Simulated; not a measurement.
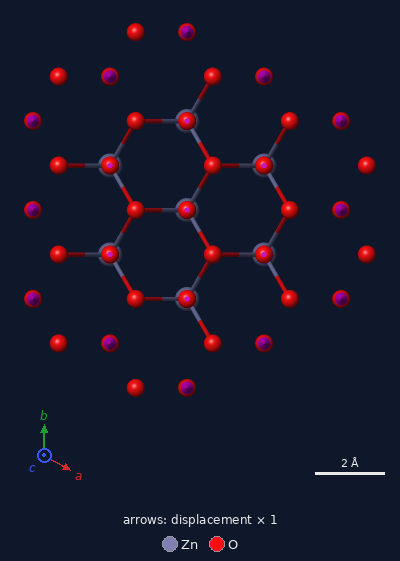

This is a relaxation of solid ZnO5 (a generated structure, set up in P-6m2) (coarse preliminary run). The starting structure is drawn; purple arrows show the displacements (the part carried along by the change of the cell is left out), at their true length.

The picture is a ball-and-stick view of the atoms within 5.8 Å of the atom that moves most (axes of the cell of the calculation), seen along the c axis.

These are results of DFT PBE, scalar-relativistic, plane waves, PAW, not measurements. Settings: plane-wave cutoff 420 eV; k-point mesh 6 × 6 × 2; occupations gaussian; smearing width 0.1 eV; collinear spin; cell and atoms relaxed; force threshold 0.04 eV/Å; at most 70 steps.

### Describe the change and its energy.

After 27 accepted moves (31 points after the start) the energy has fallen by 5.976 eV per cell of the calculation. The largest force component goes from 0.96 to 0.034 eV/Å. Pressure: −3.94 GPa at the start and 0.20 GPa at the end. The line search rejected the trial step at point 18 of the run, counted from 0. The SCF was repeated 3 times at an unchanged geometry on a basis and grid sized afresh for the cell, which shifted the energy by 0.283 eV per cell of the calculation at most. The largest moves relative to the cell, 1.05 Å, are those of O atoms. Zn stays in place. Cell: a = b 2.601 → 3.271 Å (+25.8 %), c 12.589 → 10.388 Å (−17.5 %). Volume +30.5 %. Among the contacts that change: O–O 4.123 → 1.295 Å, O–Zn 2.712 → 2.150 Å. New near contacts form, among them: O–O (4.12 → 1.29 Å). The space group stays P-6m2 (No. 187). The run may lie on a higher electronic state than the lowest, so the end point isn't shown to be the ground-state structure. The run took 11 min on 1 thread of Arm Neoverse N1, with other jobs on the host, peak memory 0.37 GiB.

Limits of the set-up: the k-point mesh may be coarse for a cell with partly filled bands.
